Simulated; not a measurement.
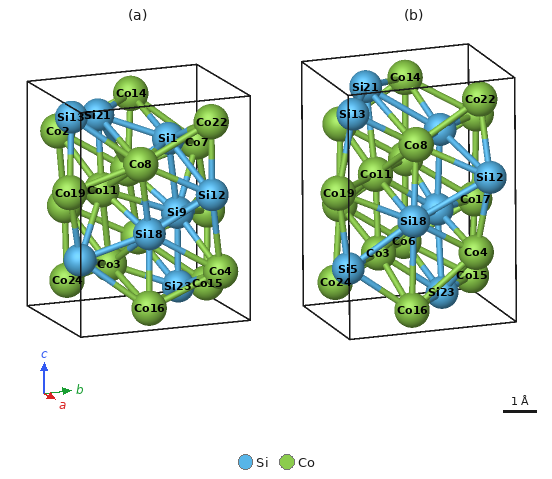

The structure of solid Co2Si (a generated structure, set up in P1) (coarse preliminary run) before (left) and after (right) a relaxation, at one scale.

Style: ball-and-stick. Shown: the cell of the calculation, slightly off an axis.

Case: Co and Si exchanged on 5 pairs of sites drawn at random in a supercell of the crystal.

Computed with an electronic-structure code, DFT PBE, scalar-relativistic, plane waves, PAW. (plane-wave cutoff 420 eV; k-point mesh 2 × 2 × 2; occupations gaussian; smearing width 0.1 eV; mesh shifted by (0.5, 0.5, 0.5); collinear spin; cell and atoms relaxed; force threshold 0.04 eV/Å; at most 50 steps)

**Summarise the run.**

After 11 accepted moves (14 points after the start) the energy has fallen by 248 meV per atom. Largest force component: 2 eV/Å at the start, 0.015 eV/Å at the end. The pressure goes from 13.31 to 0.02 GPa. The line search rejected the trial step at point 6 of the run, counted from 0. At 2 points the geometry stayed and the basis and grid were re-selected for the new cell (energy shift of 1.8 meV per atom at most each time). The atom that moves furthest relative to the cell is a Co atom (0.65 Å roughly along [0 −1 1]). By element the largest moves are Co 0.65 Å, Si 0.59 Å. The drawn cell changes as follows: a 6.133 → 5.943 Å (−3.1 %), b 6.133 → 6.107 Å (−0.4 %), c 7.040 → 7.643 Å (+8.6 %), α 90.0° → 89.8°, β 90.0° → 91.8°, γ 105.5° → 108.4°; the volume changes by +3.1 %. Among the contacts that change: Co–Si 2.601 → 3.812 Å, Co–Co 2.720 → 3.654 Å, Co–Si 2.676 → 3.585 Å, Co–Co 2.681 → 3.569 Å. New near contacts form, among them: Co–Co (3.05 → 2.50 Å), Co–Co (3.10 → 2.43 Å). The space group stays P1 (No. 1).

Limits of the set-up: the k-point mesh may be coarse for a cell with partly filled bands.

Run time: the PBE cell relaxation behind this (24 atoms in its input) took 5.9 min of wall time on 4 threads of Intel Xeon Platinum 8488C (Sapphire Rapids), with a peak memory of 1.4 GiB. Launch command: `dft run input.yaml --threads 4 --pin off --max-ram 9216MiB --backend cpu --events-out ev --progress --plain --runs-dir out`. The host was shared, so the time is rough. The program was a development build.
